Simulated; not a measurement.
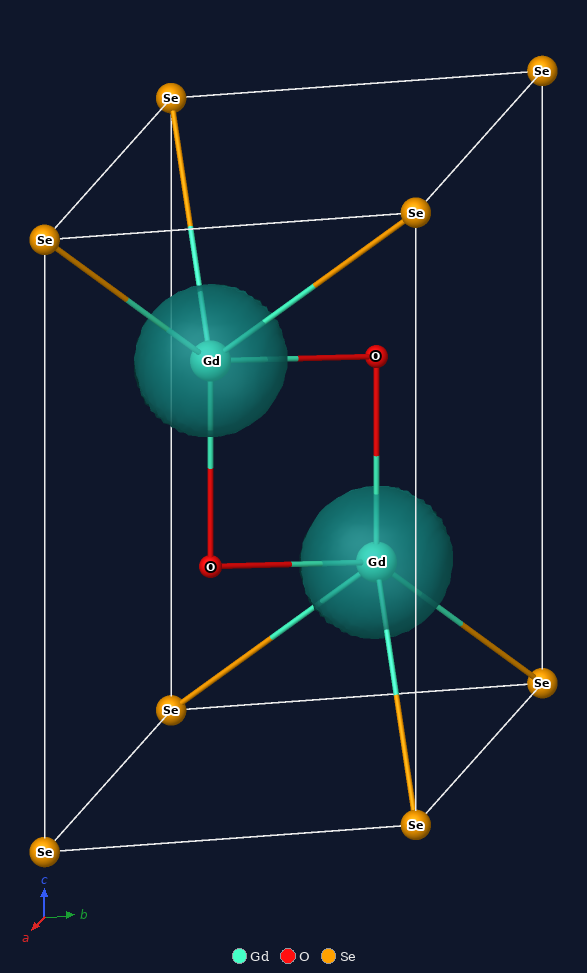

Figure. Gd₂SeO₂. Isosurface of the spin density at +0.5 e/Å³ (teal), seen at an oblique angle. Sticks mark near contacts.

Space group P-3m1; a generated structure, not necessarily the stable one; Hubbard U of 6 eV on Gd f only; spin-polarised.

Method: DFT PBE+U, scalar-relativistic, plane waves, PAW.

Question: Describe the spin distribution.

Answer: The spin density sits on Gd: +6.9 μB (×2) in one cell of 5 atoms: parallel moments (a ferromagnetic arrangement) in this solution. The cell of the calculation (5 atoms) carries 14.0 μB of net spin moment.

Cost: the PBE+U cell relaxation behind this (5 atoms in its input) took 8.5 s on 8 threads of AMD EPYC 9R45 (Zen 5), with a peak memory of 0.95 GiB. The host was shared with other jobs. The program was a development build.
